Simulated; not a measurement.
## Rh: geometry relaxation

Rh (P6/mmm, 1 atom in the cell), computed with DFT, PBE, PAW with the program's default frozen-core files, scalar-relativistic, no spin polarisation.

Its volume is 0.45 times that of the source entry. It belongs to a series of runs on one base structure; here: shape and atoms relaxed at 0.45 of the volume. Figures and captions count atoms from 1; the log counts them from 0 in places.

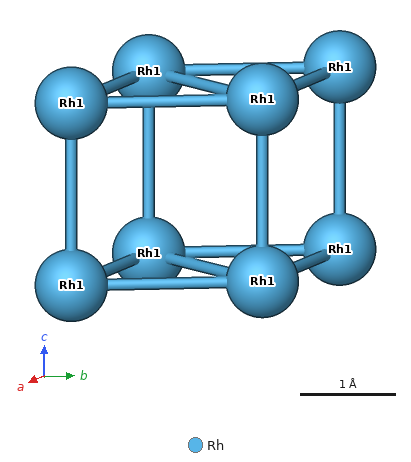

The input geometry (ball-and-stick view of the cell of the calculation, seen slightly off an axis; atoms are numbered from 1 in the order of the input). An atom can appear more than once, as a periodic image.

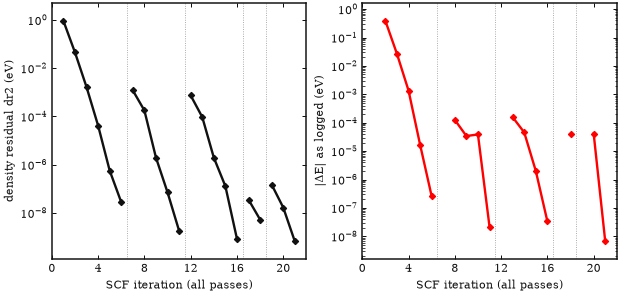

Convergence of the self-consistent field: density residual dr2 and size of the energy change against the SCF iteration. The dotted lines part the SCF passes of the relaxation: geometry steps, rejected trials and re-solves on a re-selected basis. The 5 passes take 2 to 6 iterations each, 21 in all.

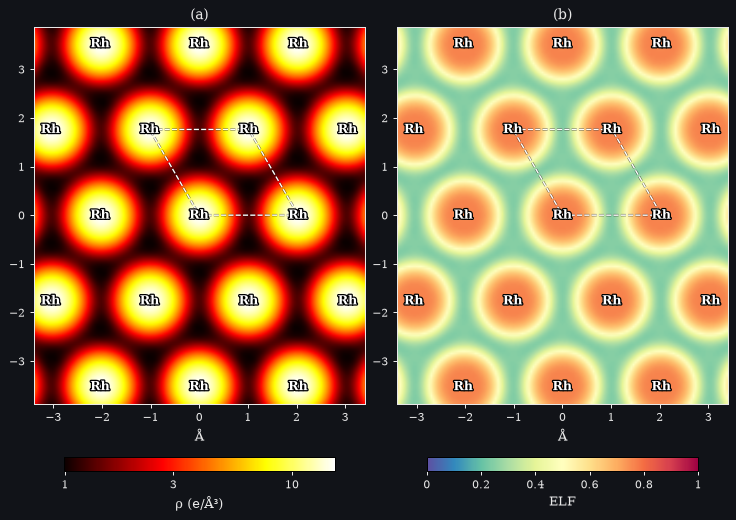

(a) valence electron density; (b) ELF on the (001) plane of the conventional cell. The section cuts through Rh sites. Rh–Rh (2.04 Å): ρ is about 1.3 e/Å³ halfway; the ELF is about 0.25 at the midpoint; no localised pair between them. Away from the nuclei the density in this plane falls to 0.99 e/Å³ at its lowest. The strong features right at Rh lie inside the PAW spheres (semicore, d or f shells) and say nothing about bonding. In a PAW calculation such maps are meaningful between the atoms, not at the nuclei.

The input and output of the run follow.

**Input**
```yaml
crystal:
  lattice:
    - [2.0221129677, 0.0, 0.0]
    - [-1.0110564838, 1.7512011993, 0.0]
    - [0.0, 0.0, 1.9508362839]
  atoms:
    - { symbol: Rh, position: [0.0, 0.0, 0.0] }
kpoints:
  mp_grid: { grid: [17, 17, 15] }
scf:
  occupations: { method: fermi_dirac, width: 0.1 }
hamiltonian:
  xc: pbe
  pseudopotentials: { kind: paw }
output:
  forces: true
  stress: true
  write_density: true
  write_potential: true
  elf: true
  volumetric_format: npy
relax:
  f_tol: 0.005
  max_steps: 30
  cell: { stress_tol: 0.64, fix: [volume] }
```

Run as:
```bash
dft run input.yaml --threads 1 --pin off --max-ram 2048MiB --backend cpu --events-out ev --progress --plain --runs-dir out
```

**Log**
```
Engine: dft, aarch64-unknown-linux-gnu
Pseudopotentials: kind: paw
Pseudopotential: Rh, paw, valence charge 17, recommended cutoff 420 eV (normal), Rh.paw
Functional definition: PBE
  parameter kappa = 0.804
  parameter beta = 0.06672455060314922
  exchange = pbe_x(kappa = kappa, mu = beta*pi^2/3)
  correlation = pbe_c(beta = beta)
Crystal: 1 atoms, lattice volume = 6.908 Å³
Basis set: ecut = 420 eV, 145 PW (Γ), exchange–correlation on 30×30×30 points (8 copies of the dense FFT grid, shifted against one another)
Bands: 13, of which v1, the nominal top of the filled ones, is band 9 counted from 1 (8 counted from 0)
Symmetry: 24 space group operations
Space group: P6/mmm (ITA 191), of the structure as read, at distance tolerance 1.9e-5 Å
k-points: 264 of 4335
Non-local potential: Rh, projectors of the file, l = 0: 3, l = 1: 2, l = 2: 2, l = 3: 1
PAW form: soft (Blöchl's): semilocal exchange-correlation on the pseudo side does not see the compensation charge
PAW one-centre angular grid: Rh, 590 points (default); XC on 64 Gauss nodes
Initial density: superposition of atomic densities (neutral atoms: chi_scale 0, normalization atom), corrected by the library's trained network
Initial wavefunctions: pseudopotential atomic-orbital guess
Functional: x = pbe(κ = 0.804, μ = 0.2195149727645171), c = pbe(β = 0.06672455060314922)
SCF iter   1: F=—  HF=-6388.773029 eV  |F-HF|=—  |Δ(HF+E_count)|=         —  Δρ=1.68e-1  dr2=9.20e-1  ethr=1.77e-3  ⟨swp⟩=5.6  Hψ=21281  notcnv=0
preconditioner: auto → none  [metal: Δε(μ)=0.028 eV  Ē_g=24.143 eV  σ=0.100 eV  W_gap=0.07  n_scr=0 (ndim 8)  ℏωp=42.4 eV  f_vac=0.000  D(μ)=0.40/eV (n_scr^D=2)]
SCF iter   2: F=—  HF=-6388.386277 eV  |F-HF|=—  |Δ(HF+E_count)|=   3.87e-1  Δρ=4.64e-2  dr2=4.53e-2  ethr=1.77e-3  ⟨swp⟩=2.7  Hψ=8192  notcnv=0  defer=46
SCF iter   3: F=—  HF=-6388.359666 eV  |F-HF|=—  |Δ(HF+E_count)|=   2.66e-2  Δρ=8.91e-3  dr2=1.65e-3  ethr=2.67e-4  ⟨swp⟩=2.9  Hψ=6393  notcnv=0  defer=46
SCF iter   4: F=—  HF=-6388.358307 eV  |F-HF|=—  |Δ(HF+E_count)|=   1.36e-3  Δρ=1.70e-3  dr2=4.16e-5  ethr=9.69e-6  ⟨swp⟩=1.9  Hψ=4410  notcnv=0  defer=46
SCF iter   5: F=—  HF=-6388.358290 eV  |F-HF|=—  |Δ(HF+E_count)|=   1.68e-5  Δρ=1.87e-4  dr2=5.68e-7  ethr=2.45e-7  ⟨swp⟩=2.3  Hψ=5565  notcnv=0  defer=46
SCF iter   6: F=-6388.358290 eV  HF=-6388.358290 eV  |F-HF|=2.16e-8  |Δ(HF+E_count)|=   2.58e-7  Δρ=2.80e-5  dr2=2.77e-8  ethr=5.88e-10  ⟨swp⟩=9.7  Hψ=20141  notcnv=0
SCF 1 converged in 6 iterations: F = -6388.358290 eV  dr2 = 2.77e-8
  greatest PAW one-centre occupation: 1.010 electrons in one spin orbital (limit 2), on the Rh atom at site 0 (counted from 0), in its partial waves of l = 1
relax step   1: F+E_penalty+E_count = -6388.35829019 eV  Δ(F+E_penalty+E_count) = +0.000e0 eV  max|allowed force component| = 0.000e0 eV/Å  Δτ_max = 0.0000 Å  P = +1121.422 GPa  Ω = 6.908 Å³  fix = [volume]  reactions: volume +1121.422 GPa  (6 SCF iters, dr2 threshold 1.00e-7 eV, accepted)
Basis set: ecut = 420 eV, 133 PW (Γ), exchange–correlation on 30×30×30 points (8 copies of the dense FFT grid, shifted against one another)
Initial density: handed on by an earlier stage of this run
Initial wavefunctions: those handed on with the density
iter 1 solved again at ethr=7.37e-6 eV; its pass at ethr=3.10e-3 eV (dr2=1.25e-3 eV) is discarded
SCF iter   1: F=—  HF=-6388.304364 eV  |F-HF|=—  |Δ(HF+E_count)|=         —  Δρ=1.06e-2  dr2=1.20e-3  ethr=7.37e-6  ⟨swp⟩=2.1  Hψ=26732  notcnv=0
preconditioner: auto → none  [metal: Δε(μ)=0.033 eV  Ē_g=40.770 eV  σ=0.100 eV  W_gap=0.08  n_scr=0 (ndim 8)  ℏωp=54.5 eV  f_vac=0.000  D(μ)=0.41/eV (n_scr^D=0)]
SCF iter   2: F=—  HF=-6388.304238 eV  |F-HF|=—  |Δ(HF+E_count)|=   1.26e-4  Δρ=4.57e-3  dr2=1.77e-4  ethr=7.06e-6  ⟨swp⟩=1.1  Hψ=3573  notcnv=0
SCF iter   3: F=—  HF=-6388.304272 eV  |F-HF|=—  |Δ(HF+E_count)|=   3.41e-5  Δρ=4.91e-4  dr2=1.96e-6  ethr=1.04e-6  ⟨swp⟩=2.0  Hψ=5426  notcnv=0
SCF iter   4: F=—  HF=-6388.304311 eV  |F-HF|=—  |Δ(HF+E_count)|=   3.86e-5  Δρ=4.32e-5  dr2=7.11e-8  ethr=5.88e-10  ⟨swp⟩=9.8  Hψ=20654  notcnv=0
SCF iter   5: F=-6388.304311 eV  HF=-6388.304311 eV  |F-HF|=1.55e-9  |Δ(HF+E_count)|=   2.18e-8  Δρ=1.09e-5  dr2=1.81e-9  ethr=4.18e-10  ⟨swp⟩=6.5  Hψ=19696  notcnv=0
SCF 2 converged in 5 iterations: F = -6388.304311 eV  dr2 = 1.81e-9
  greatest PAW one-centre occupation: 1.012 electrons in one spin orbital (limit 2), on the Rh atom at site 0 (counted from 0), in its partial waves of l = 1
relax step   2: F+E_penalty+E_count = -6388.30431078 eV  Δ(F+E_penalty+E_count) = +5.398e-2 eV  max|allowed force component| = 0.000e0 eV/Å  Δτ_max = 0.0000 Å  P = +1124.914 GPa  Ω = 6.908 Å³  energy of the carried Pulay correction = -2.034e-7 eV  fix = [volume]  (5 SCF iters, dr2 threshold 1.00e-7 eV, rejected (line search))
iter 1 solved again at ethr=4.43e-6 eV; its pass at ethr=3.10e-3 eV (dr2=7.53e-4 eV) is discarded
SCF iter   1: F=—  HF=-6388.393787 eV  |F-HF|=—  |Δ(HF+E_count)|=         —  Δρ=7.89e-3  dr2=7.42e-4  ethr=4.43e-6  ⟨swp⟩=2.0  Hψ=26483  notcnv=0
preconditioner: auto → none  [metal: Δε(μ)=0.050 eV  Ē_g=40.945 eV  σ=0.100 eV  W_gap=0.12  n_scr=0 (ndim 8)  ℏωp=54.7 eV  f_vac=0.000  D(μ)=0.40/eV (n_scr^D=0)]
SCF iter   2: F=—  HF=-6388.393630 eV  |F-HF|=—  |Δ(HF+E_count)|=   1.57e-4  Δρ=3.25e-3  dr2=9.45e-5  ethr=4.37e-6  ⟨swp⟩=1.3  Hψ=3889  notcnv=0
SCF iter   3: F=—  HF=-6388.393675 eV  |F-HF|=—  |Δ(HF+E_count)|=   4.56e-5  Δρ=4.60e-4  dr2=1.96e-6  ethr=5.56e-7  ⟨swp⟩=2.0  Hψ=5443  notcnv=0
SCF iter   4: F=—  HF=-6388.393677 eV  |F-HF|=—  |Δ(HF+E_count)|=   2.01e-6  Δρ=6.18e-5  dr2=1.28e-7  ethr=1.15e-8  ⟨swp⟩=2.8  Hψ=5730  notcnv=0
SCF iter   5: F=-6388.393677 eV  HF=-6388.393677 eV  |F-HF|=1.01e-9  |Δ(HF+E_count)|=   3.38e-8  Δρ=6.78e-6  dr2=8.41e-10  ethr=9.64e-12  ⟨swp⟩=6.5  Hψ=19858  notcnv=0
SCF 3 converged in 5 iterations: F = -6388.393677 eV  dr2 = 8.41e-10
  greatest PAW one-centre occupation: 1.011 electrons in one spin orbital (limit 2), on the Rh atom at site 0 (counted from 0), in its partial waves of l = 1
relax step   3: F+E_penalty+E_count = -6388.39367725 eV  Δ(F+E_penalty+E_count) = -3.539e-2 eV  max|allowed force component| = 0.000e0 eV/Å  Δτ_max = 0.0000 Å  P = +1120.119 GPa  Ω = 6.908 Å³  energy of the carried Pulay correction = -7.805e-8 eV  fix = [volume]  reactions: volume +1120.119 GPa  (5 SCF iters, accepted)
iter 1 solved again at ethr=3.37e-10 eV; its pass at ethr=3.10e-3 eV (dr2=5.72e-8 eV) is discarded
SCF iter   1: F=—  HF=-6388.393644 eV  |F-HF|=—  |Δ(HF+E_count)|=         —  Δρ=5.67e-5  dr2=3.54e-8  ethr=3.37e-10  ⟨swp⟩=3.1  Hψ=24284  notcnv=0
preconditioner: auto → none  [metal: Δε(μ)=0.009 eV  Ē_g=40.937 eV  σ=0.100 eV  W_gap=0.02  n_scr=0 (ndim 8)  ℏωp=54.7 eV  f_vac=0.000  D(μ)=0.40/eV (n_scr^D=0)]
SCF iter   2: F=-6388.393685 eV  HF=-6388.393685 eV  |F-HF|=7.00e-10  |Δ(HF+E_count)|=   4.17e-5  Δρ=2.48e-5  dr2=5.28e-9  ethr=2.08e-10  ⟨swp⟩=8.8  Hψ=18735  notcnv=0
SCF 4 converged in 2 iterations: F = -6388.393685 eV  dr2 = 5.28e-9
relax step   4: F+E_penalty+E_count = -6388.39368521 eV  Δ(F+E_penalty+E_count) = -7.962e-6 eV  max|allowed force component| = 0.000e0 eV/Å  Δτ_max = 0.0000 Å  P = +1120.123 GPa  Ω = 6.908 Å³  energy of the carried Pulay correction = -7.925e-8 eV  fix = [volume]  reactions: volume +1120.123 GPa  (2 SCF iters, dr2 threshold 1.00e-7 eV, accepted)
Initial wavefunctions: pseudopotential atomic-orbital guess (no wavefunctions were taken with the density)
iter 1 solved again at ethr=1.29e-8 eV; its pass at ethr=3.10e-3 eV (dr2=2.19e-6 eV) is discarded
SCF iter   1: F=—  HF=-6388.393623 eV  |F-HF|=—  |Δ(HF+E_count)|=         —  Δρ=1.12e-4  dr2=1.49e-7  ethr=1.29e-8  ⟨swp⟩=3.6  Hψ=30954  notcnv=0
SCF iter   2: F=—  HF=-6388.393664 eV  |F-HF|=—  |Δ(HF+E_count)|=   4.17e-5  Δρ=4.16e-5  dr2=1.67e-8  ethr=8.74e-10  ⟨swp⟩=2.2  Hψ=5262  notcnv=0
SCF iter   3: F=-6388.393664 eV  HF=-6388.393664 eV  |F-HF|=6.49e-10  |Δ(HF+E_count)|=   6.70e-9  Δρ=8.73e-6  dr2=6.64e-10  ethr=9.64e-12  ⟨swp⟩=6.8  Hψ=20943  notcnv=0
SCF 5 converged in 3 iterations: F = -6388.393664 eV  dr2 = 6.64e-10
relax step   5: F+E_penalty+E_count = -6388.39366442 eV  Δ(F+E_penalty+E_count) = +2.079e-5 eV  max|allowed force component| = 0.000e0 eV/Å  Δτ_max = 0.0000 Å  P = +1120.127 GPa  Ω = 6.908 Å³  fix = [volume]  reactions: volume +1120.127 GPa  stress off target by 5.59e-2 GPa on what of the cell is left free  SCF on the basis re-selected at this cell (its energy is not comparable with the rows above)  (3 SCF iters)
basis re-selected at this cell: Δ(F+E_penalty+E_count) = +2.079e-5 eV, ΔP = +0.005 GPa vs the last step (what re-selecting the basis moved, of the pressure what is left beyond the Pulay correction that the steps carried, after the strain that the cell walked since its last selection, with what the two solves' SCF thresholds leave and, on support functions, any second-order correction that the steps lacked; it is no measure of the basis error at this ecutwfc). This SCF's stress stands 5.59e-2 GPa from its target on what of the cell is left free (relax.cell.stress_tol is 6.40e-1 GPa) and its largest allowed force component is 0.00e0 eV/Å (relax.f_tol is 5.00e-3 eV/Å): within both
SCF converged after 3 iterations
Free energy (F): -6388.393664 eV
Harris-Foulkes:  -6388.393664 eV  (|F-HF|=6.49e-10)
Internal energy: -6388.380159 eV  (E = F + TS)
E sigma→0 (E₀):  -6388.386912 eV
Entropy (-TS):   -0.013505 eV (-13.505 meV/atom)
Fermi energy:    50.542189 eV
--- Per-component energies (eV) ---
  E_band       = 318.760788
  E_kinetic    = 629.010723
  E_local      = -770.624387  (includes V_loc(G=0)·N_el)
  E_nonlocal   = 379.591898
  E_hartree    = 332.046615
  E_xc         = -234.462773
  E_vxc        = -295.754131  (∫ρ·V_xc dr)
  E_paw        = -3598.913069  (= ΣΔE_a)
  E_vpaw       = -287.557615  (= ΣTr[D̂ρ^β])
  E_aug_tail   = 0.000958  (compensation charges beyond the density's cutoff)
  E_ewald      = -3125.030124
  E_smearing   = -0.013505  (= −TS)
  E_closure    = 0.000000  (closes the sum)
  Σ components = -6388.393664   (vs F -6388.393664, Δ=0.00e0)
--- Forces (eV/Å), atoms counted from 1 ---
  atom   1  Rh     0.00000000     0.00000000    -0.00000000
  max |Σ_I F_I| component: 4.11e-32 eV/Å
--- Stress (GPa, compression-positive) ---
     1120.099515      -0.000000      -0.000000
       -0.000000    1120.099515      -0.000000
       -0.000000      -0.000000    1120.183354
  P = ⅓ Tr σ = 1120.1275 GPa (11201.275 kbar)
--- Band table (eV; the first three rows and the last of 264) ---
  k-point 0: bands = ["-33.6441", "2.7694", "2.7694", "2.7973", "34.8980", "38.0955", "41.7697", "41.7697", "53.5077", "53.5077", "62.7543", "72.5641", "79.8492"]
  k-point 1: bands = ["-33.5830", "2.4148", "2.7993", "2.7993", "35.3309", "38.4403", "41.8373", "41.8373", "53.0598", "53.0598", "62.8918", "71.5970", "80.7075"]
  k-point 2: bands = ["-33.4087", "1.3836", "2.8845", "2.8845", "36.3218", "39.6293", "42.0320", "42.0320", "51.8940", "51.8940", "63.2985", "69.4171", "83.0655"]
  k-point 263: bands = ["-30.2213", "-2.5864", "-1.5156", "-0.7639", "34.9541", "36.3802", "44.2805", "46.6272", "55.7764", "69.0884", "72.0831", "72.4367", "77.0010"]
--- Relaxed structure (4 steps of the walk, 3 accepted, 1 SCFs on fresh bases) ---
  F+E_penalty+E_count = -6388.39366442 eV   max|allowed force component| = 0.000e0 eV/Å   (the final SCF, on the basis selected at the relaxed cell)
  cell:  # Å, volume = 6.9082 Å³
    - [2.0352585280719246, -2.9055219414764884e-11, 0.0]
    - [-1.0176292640108, 1.7625855885937387, 0.0]
    - [0.0, 0.0, 1.9257170993344188]
  atoms:
    - { symbol: Rh, position: [0.0, 0.0, 0.0] }
```

**File rho_z.tsv**
```
# z_ang	rho[e/angstrom^3]
# format = dft-planar-average/11
# lattice	2.035258528	-0.000000000	0.000000000
# lattice	-1.017629264	1.762585589	0.000000000
# lattice	0.000000000	0.000000000	1.925717099
# sites	1
# site	45	0.000000000	0.000000000	0.000000000
0.000000	4.459922e0
0.128381	4.262608e0
0.256762	3.705738e0
0.385143	2.916109e0
0.513525	2.100401e0
0.641906	1.432656e0
0.770287	9.993930e-1
0.898668	8.095728e-1
1.027049	8.095728e-1
1.155430	9.993930e-1
1.283811	1.432656e0
1.412193	2.100401e0
1.540574	2.916109e0
1.668955	3.705738e0
1.797336	4.262608e0
```

**Trajectory as extended XYZ (Å, eV, eV/Å), 5 frames, from step=1 to step=5**
```
1
Lattice="2.0221 0.0000 0.0000 -1.0111 1.7512 0.0000 0.0000 0.0000 1.9508" Properties=species:S:1:pos:R:3:forces:R:3 step=1 energy=-6388.35829 pressure_GPa=1121.42
Rh    0.0000    0.0000    0.0000    0.0000   0.0000   0.0000
1
Lattice="2.0564 0.0000 0.0000 -1.0282 1.7809 0.0000 0.0000 0.0000 1.8864" Properties=species:S:1:pos:R:3:forces:R:3 step=2 energy=-6388.30431 pressure_GPa=1124.91 accepted=F
Rh    0.0000    0.0000    0.0000    0.0000   0.0000   0.0000
1
Lattice="2.0351 0.0000 0.0000 -1.0175 1.7624 0.0000 0.0000 0.0000 1.9261" Properties=species:S:1:pos:R:3:forces:R:3 step=3 energy=-6388.39368 pressure_GPa=1120.12
Rh    0.0000    0.0000    0.0000    0.0000   0.0000   0.0000
1
Lattice="2.0353 0.0000 0.0000 -1.0176 1.7626 0.0000 0.0000 0.0000 1.9257" Properties=species:S:1:pos:R:3:forces:R:3 step=4 energy=-6388.39369 pressure_GPa=1120.12
Rh    0.0000    0.0000    0.0000    0.0000   0.0000   0.0000
1
Lattice="2.0353 0.0000 0.0000 -1.0176 1.7626 0.0000 0.0000 0.0000 1.9257" Properties=species:S:1:pos:R:3:forces:R:3 step=5 energy=-6388.39366 pressure_GPa=1120.13
Rh    0.0000    0.0000    0.0000    0.0000   0.0000   0.0000
```

**Results in brief**

- outcome: converged
- space group (tolerance 0.01 Å): P6/mmm (191)
- electrons treated: 17
- free energy: −6388.3937 eV
- Fermi energy: 50.542 eV
- pressure: 1120.13 GPa
- final volume: 6.91 Å³
- largest force (length of the vector) at the end: under 0.001 eV/Å
- final cell: a = 2.035 Å, b = 2.035 Å, c = 1.926 Å, α = 90.00°, β = 90.00°, γ = 120.00°
- hardware: 1 thread of Arm Neoverse V1, 112 GiB of memory available, shared host
- wall time: 11 s
- peak memory: 0.3 GiB

**Notes**

The cell is under a pressure of 1120 GPa at this level, so it is not at its equilibrium volume.
